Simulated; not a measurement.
Li$_{3}$AlH$_{6}$

Input

```
crystal:
  lattice:
    - [2.3891957147, 1.379402789, 4.2931372204]
    - [-2.3891957147, 1.379402789, 4.2931372204]
    - [0.0, -2.758805578, 4.2931372204]
  atoms:
    - { symbol: Li, position: [0.703865989, 0.703865989, 0.703865989] }
    - { symbol: Li, position: [0.2119509674, 0.2119509674, 0.2119509674] }
    - { symbol: Li, position: [0.4918435609, 0.4918435609, 0.4918435609] }
    - { symbol: Al, position: [0.007287122, 0.007287122, 0.007287122] }
    - { symbol: H, position: [0.1029873013, 0.8031761588, 0.3764048795] }
    - { symbol: H, position: [0.8031761588, 0.3764048795, 0.1029873013] }
    - { symbol: H, position: [0.8975230179, 0.2635500897, 0.6468645439] }
    - { symbol: H, position: [0.3764048795, 0.1029873013, 0.8031761588] }
    - { symbol: H, position: [0.6468645439, 0.8975230179, 0.2635500897] }
    - { symbol: H, position: [0.2635500897, 0.6468645439, 0.8975230179] }
basis:
  ecutwfc: 420
kpoints:
  mp_grid: { grid: [6, 6, 6] }
hamiltonian:
  xc: pbe
scf:
  occupations: { method: fixed }
output:
  forces: true
  stress: true
  eigenvalues: true
  write_density: true
  write_potential: true
  elf: true
  volumetric_format: npy
relax:
  adjacent_minimum: "off"
  f_tol: 0.001
  max_steps: 60
  cell: { stress_tol: 0.01 }
```

Command:

```sh
dft run input.yaml --threads 4 --pin off --max-ram 8192MiB --backend cpu --events-out ev --progress --plain --runs-dir out
```

Below, planes, directions and counts refer to the conventional cell (a = 4.78 Å, b = 4.78 Å, c = 12.88 Å, α = 90.00°, β = 90.00°, γ = 120.00°).

The fields are those of the run's last geometry, not of the input's.

Space group R3; a structure generated by program, which may or may not match a known phase.

Level of theory: DFT PBE, scalar-relativistic, plane waves, PAW.

Q: What can the converged valence pseudo-density and electron localisation function tell about the bonding?

A: Al–H (1.74 Å): ρ is about 0.33 e/Å³ halfway; the ELF climbs to about 1 towards the hydrogen.
Li–H (1.89 Å): ρ is about 0.14 e/Å³ halfway; the ELF climbs to about 1 towards the hydrogen (an ionic contact to a hydride ion).
Li–H (1.94 Å): ρ at the midpoint is about 0.12 e/Å³; the ELF climbs to about 1 towards the hydrogen; a hydride-like H with a filled shell, bound largely ionically.
Li–H (2.01 Å): ρ at the midpoint is about 0.12 e/Å³; the ELF climbs to about 1 towards the hydrogen (an ionic contact to a hydride ion).

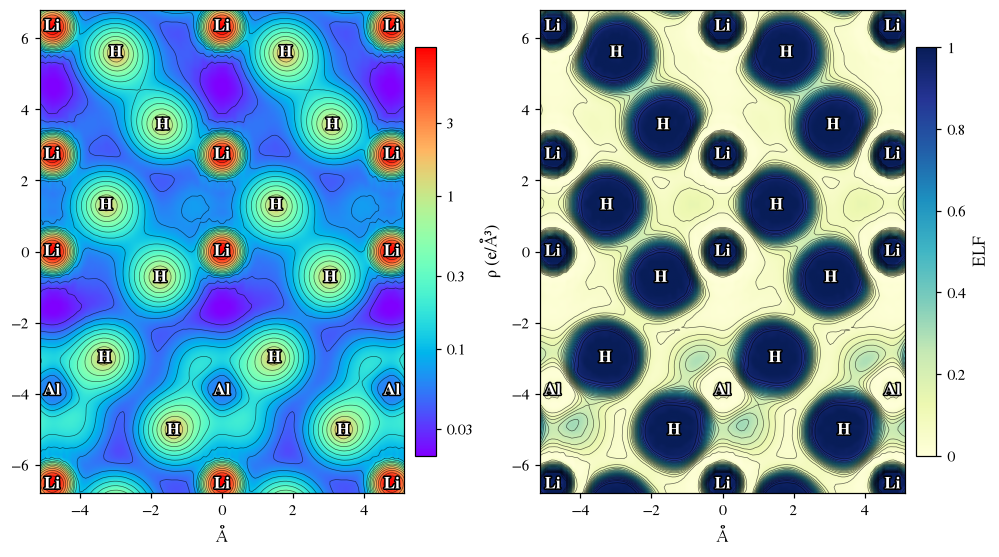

Computed valence pseudo-density and electron localisation function on the (010) plane of the conventional cell, in this order. 

Timing: the PBE cell relaxation behind this (10 atoms in its input) took 7.7 s (wall time) on 4 threads of Arm Neoverse V1, with a peak memory of 0.38 GiB. The host was shared, so the time is rough. The program was a development build.
